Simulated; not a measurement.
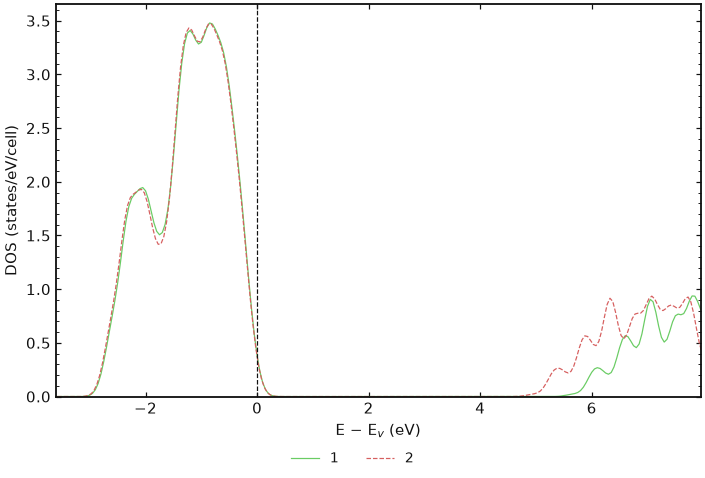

Total densities of states of Li₂O, space group R-3m, 3 atoms in the cell, antifluorite type, shear (111) strain +3.6%, by two methods on the same cell. The curves are built from the levels of the k mesh with Gaussians 0.3 eV wide, which also blur the band edges. Each is counted from its own valence-band top.

Which curve is which? The methods: r2SCAN, PBE.

1 is r2SCAN; 2 is PBE. r2SCAN gives a gap of 5.66 eV and PBE gives a gap of 4.95 eV.

Settings. r2SCAN: DFT, r2SCAN, plane waves, PAW, no spin polarisation, 10×10×10 k mesh, 500 eV cutoff. PBE: DFT, PBE, plane waves, PAW, no spin polarisation, 10×10×10 k mesh, 420 eV cutoff, Fermi-Dirac smearing of 0.02 eV.

Wall times with 3 atoms in the input: PBE single point, 0.55 s; r2SCAN single point, 1.2 s. They ran on 4 threads (processor not recorded). Each time covers all that its run computed. The program was a development build.
